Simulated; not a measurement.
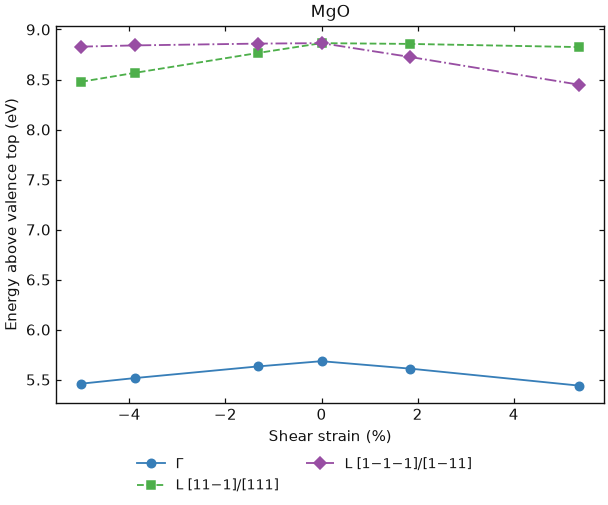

Lowest conduction level at each named k point, counted from the valence-band top at Γ.

System: rocksalt MgO, space group Fm-3m, 2 atoms in the primitive cell, relaxed with r2SCAN; unstrained, cubic a = 4.204 Å. The cell is sheared in the xy plane (engineering strain); symmetry fixes the atoms. Points keep the names of the unstrained cell; those that the strain makes unlike carry their directions on the cubic axes x, y, z. Computed with an electronic-structure code: r2SCAN, built-in PAW set, no spin polarisation, no spin-orbit coupling, 10×10×10 k mesh, 500 eV cutoff.

How does the strain split the L points of the conduction band?

Unstrained, the L points are equivalent. At +5.36 % the lowest conduction level is 8.45 eV at L [1−1−1]/[1−11] and 8.82 eV at L [11−1]/[111] above the valence top, a splitting of 0.38 eV, or 70 meV for each 1 % of strain on average.

Which of these conduction levels is lowest, and does that change?

The lowest is the one at Γ, over the whole range, so among these points the gap stays direct.

The values:
| strain | Γ (eV) | L [11−1]/[111] (eV) | L [1−1−1]/[1−11] (eV) |
| --- | --- | --- | --- |
| −5 % | 5.46 | 8.48 | 8.83 |
| −3.88 % | 5.52 | 8.57 | 8.84 |
| −1.33 % | 5.63 | 8.76 | 8.86 |
| 0 % | 5.68 | 8.86 | 8.86 |
| +1.85 % | 5.61 | 8.86 | 8.72 |
| +5.36 % | 5.44 | 8.82 | 8.45 |

The strain splits the threefold valence top at Γ, and levels count from its highest part. The PAW data sets were made with another functional. LDA, GGA and most meta-GGA functionals understate gaps.

Run times: 6 timed runs behind this (r2SCAN single point; inputs of 2 atoms) took 0.58 to 2.3 s of wall time each (median 2 s), on 4 threads of Intel Xeon Platinum 8259CL (Skylake/Cascade Lake) or Intel Xeon Platinum 8488C (Sapphire Rapids), where recorded. Launch command of the longest: `dft run input.yaml --threads 4 --pin off --max-ram 3686MiB --backend cpu --events-out ev --progress --plain --runs-dir out`. Some hosts were shared, so the times are rough. The program was a development build.
